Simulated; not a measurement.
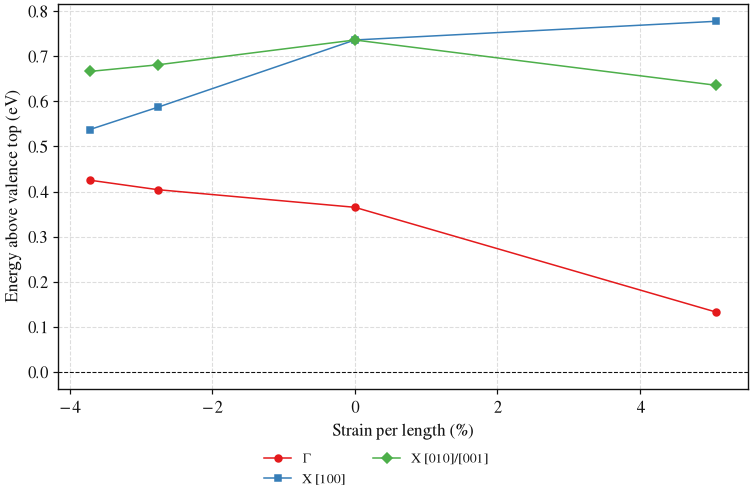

Lowest conduction level at each named k point, counted from the valence-band top at L.

System: rocksalt CuCl, space group Fm-3m (No. 225), 2 atoms in the primitive cell, relaxed with r2SCAN; unstrained, cubic a = 5.082 Å. The cell is strained along x with the other two lengths held; symmetry fixes the atoms. Points keep the names of the unstrained cell; those that the strain makes unlike carry their directions on the cubic axes x, y, z. Level of theory: PBE, built-in PAW set, no spin polarisation, no spin-orbit coupling, 8×8×8 k mesh, 420 eV cutoff.

Q: How does the strain split the X points of the conduction band?

A: Unstrained, the X points are equivalent. At +5.07 % the lowest conduction level is 0.64 eV at X [010]/[001] and 0.78 eV at X [100] above the valence top, a splitting of 0.14 eV, or 28 meV for each 1 % of strain on average.

The values:
| strain | Γ (eV) | X [100] (eV) | X [010]/[001] (eV) |
| --- | --- | --- | --- |
| −3.72 % | 0.43 | 0.54 | 0.67 |
| −2.76 % | 0.40 | 0.59 | 0.68 |
| 0 % | 0.37 | 0.74 | 0.74 |
| +5.07 % | 0.13 | 0.78 | 0.64 |

The strain splits the twofold valence top at L, and levels count from its highest part. LDA, GGA and most meta-GGA functionals understate gaps. The usual form of CuCl is zincblende.

Timing: 4 timed runs behind this (PBE single point; inputs of 2 atoms) took 0.6 to 1.8 s of wall time each, on 2 to 4 threads of Arm Neoverse V2 (where recorded). Launch command of the longest: `dft run input.yaml --threads 4 --pin off --max-ram 3686MiB --backend cpu --events-out ev --progress --plain --runs-dir out`. Some hosts were shared, and the program was a development build.
